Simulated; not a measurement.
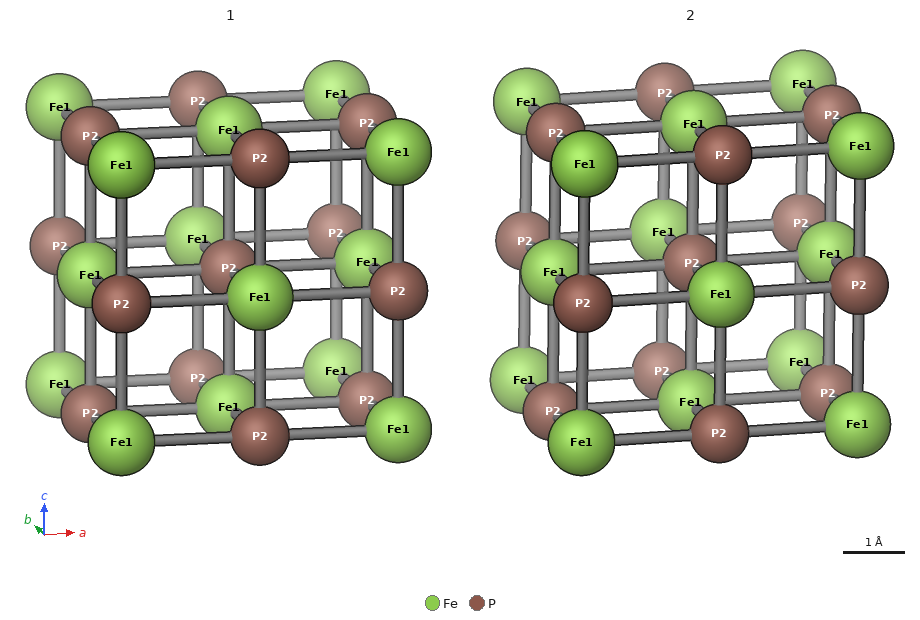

Two geometries of solid FeP (a generated structure, set up in Fm-3m): one is the relaxed structure, the other was perturbed away from it. Style: ball-and-stick. Shown: the conventional cell (4 times the calculation's cell), slightly off an axis. Lengths and directions refer to the drawn axes.

Computed with DFT, PBE, PAW with the program's default frozen-core files, scalar-relativistic. Settings: plane-wave cutoff 420 eV; k-point mesh 13 × 13 × 13; occupations fermi dirac; smearing width 0.05 eV; collinear spin.

**Which is the distorted one, and what does the distortion cost?**

Structure 2 is the perturbed one. The cell is strained by +3.0 % along [1 1 1] and −1.5 % across it (volume −0.1 %), the atoms keeping their fractional coordinates. No relaxation follows. The space group (tolerance 0.01 Å) goes from Fm-3m (No. 225) to R-3m (No. 166). It lowers the energy by 2.7 meV per atom. The pressure goes from 0.0 to −0.4 GPa. The principal stresses (compression positive) are 0.8 GPa along [1 1 1] and −0.9 GPa across it. All forces vanish by symmetry. The absolute magnetisation per cell goes from 1.89 to 1.85 μB (net moment 1.78 and 1.74 μB).

Of two timed runs behind this (inputs of 2 atoms), the shorter needed 19 s of wall time and the longer 40 s, on one thread (processor not recorded). The program was a development build.
